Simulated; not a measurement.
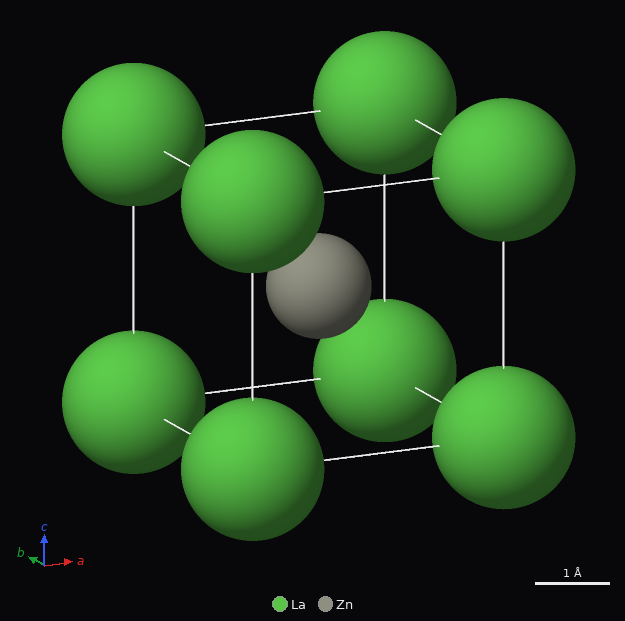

This spheres-only model is shown slightly off an axis. One conventional unit cell is outlined, and atoms on its boundary appear in each equivalent place.

LaZn, caesium chloride (CsCl, B2) type, space group Pm-3m (No. 221), a = 3.762 Å, b = 3.762 Å, c = 3.762 Å, α = 90.00°, β = 90.00°, γ = 90.00°. The cell started as a structure type known for this compound. Earlier steps of the study, as a rule a relaxation of our own, may have changed the cell and positions, so they can lie some per cent off the listed ones. It was the input of a calculation with the program.

This one geometry was computed with an electronic-structure code (DFT, plane waves, PAW) at five levels of theory: PBE, r2SCAN, PBE with spin-orbit coupling, LDA and PBEsol.

Q: Which level gives the highest pressure at this volume, and what does that say about its equilibrium volume?

A: Highest: PBE (0.0 GPa), r2SCAN (-0.3 GPa) and PBE with spin-orbit coupling (0.0 GPa), which points to the largest equilibrium volume. Lowest, with the smallest volume: LDA (-4.6 GPa). Levels within 0.5 GPa of each other can't be told apart.

Q: How does the band gap change with the level of theory?

A: All levels give a metal.

Q: Collect the results in a table.

A:
| level | cutoff (eV) | k-mesh of the run's cell | gap (eV) | pressure (GPa) |
| --- | --- | --- | --- | --- |
| PBE | 420 | 10×10×10 | metal | 0.0 |
| r2SCAN | 500 | 10×10×10 | metal | -0.3 |
| PBE with spin-orbit coupling | 420 | 10×10×10 | metal | 0.0 |
| LDA | 420 | 10×10×10 | metal | -4.6 |
| PBEsol | 420 | 10×10×10 | metal | -2.8 |

Gaps are taken on the k-mesh, the band path or extra points of each run.

Wall time of the runs with 2 atoms in the input: PBEsol single point, 2.3 s; LDA single point, 2.3 s; r2SCAN single point, 6.3 s; PBE single point, 12 s; PBE single point with spin-orbit coupling, 20 s. They ran on 2 threads of Arm Neoverse V1. Launch command: `dft run input.yaml --threads 2 --pin off --max-ram 2662MiB --backend cpu --events-out ev --progress --plain --runs-dir out`. Each time covers all that its run computed. The hosts were shared, and the program was a development build.
